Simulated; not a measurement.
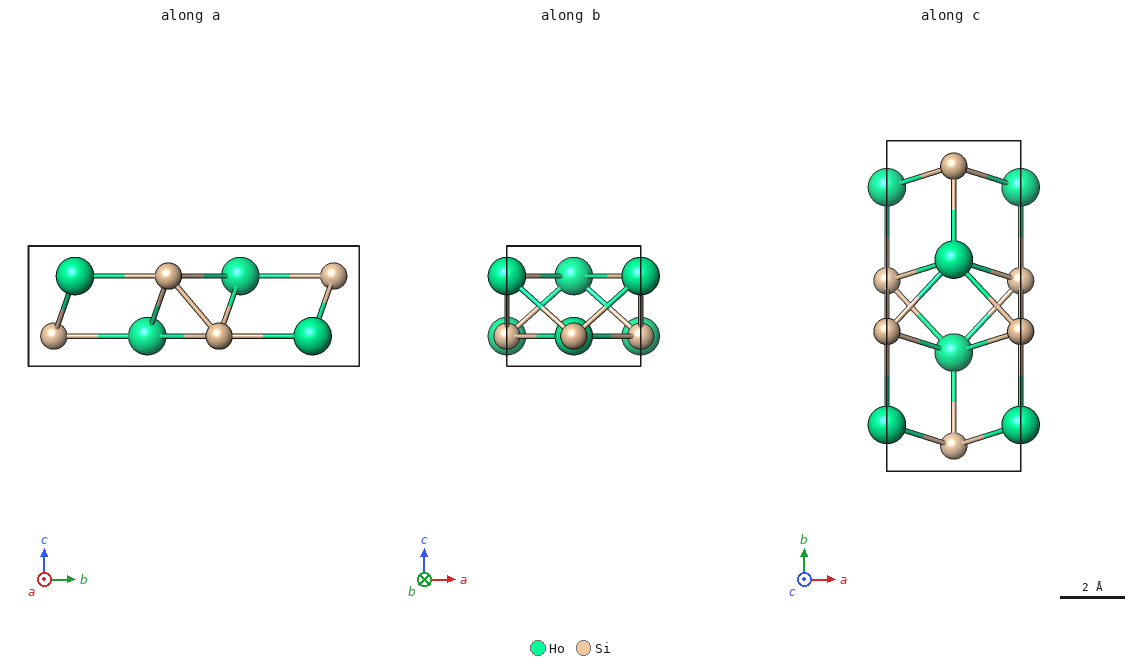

Structure drawing (ball-and-stick), viewed along the a axis, along the b axis and along the c axis. One conventional unit cell is framed, with atoms on its boundary repeated.

Lattice parameters: a = 4.2423 Å, b = 10.4870 Å, c = 3.8117 Å, α = 90.000°, β = 90.000°, γ = 90.000°.

> Put the structure into a CIF in P1 with every atom of the cell, with free fractional coordinates to two decimals.

```cif
data_structure
_symmetry_space_group_name_H-M 'P 1'
_symmetry_Int_Tables_number 1
_cell_length_a 4.2423
_cell_length_b 10.4870
_cell_length_c 3.8117
_cell_angle_alpha 90.000
_cell_angle_beta 90.000
_cell_angle_gamma 90.000
_cell_volume 169.58
loop_
_atom_site_label
_atom_site_type_symbol
_atom_site_fract_x
_atom_site_fract_y
_atom_site_fract_z
_atom_site_occupancy
Ho1 Ho 0.00 0.14 0.75 1
Ho2 Ho 0.50 0.36 0.25 1
Si1 Si 0.00 0.42 0.75 1
Si2 Si 0.50 0.08 0.25 1
Ho3 Ho 0.50 0.64 0.75 1
Ho4 Ho 0.00 0.86 0.25 1
Si3 Si 0.50 0.92 0.75 1
Si4 Si 0.00 0.58 0.25 1
```

The structure was taken from a structure type filled with these elements by a generator (whether the compound takes this form wasn't checked). It was relaxed at fixed volume with DFT PBE+U, scalar-relativistic, plane waves, PAW.

Cost: the PBE+U fixed-volume relaxation behind this (4 atoms in its input) took 4.5 min of wall time on 2 threads of Arm Neoverse V2, with a peak memory of 1.2 GiB. The command was `dft run input.yaml --threads 2 --pin off --max-ram 2662MiB --backend cpu --events-out ev --progress --plain --runs-dir out`. The host was shared, and the program was a development build.
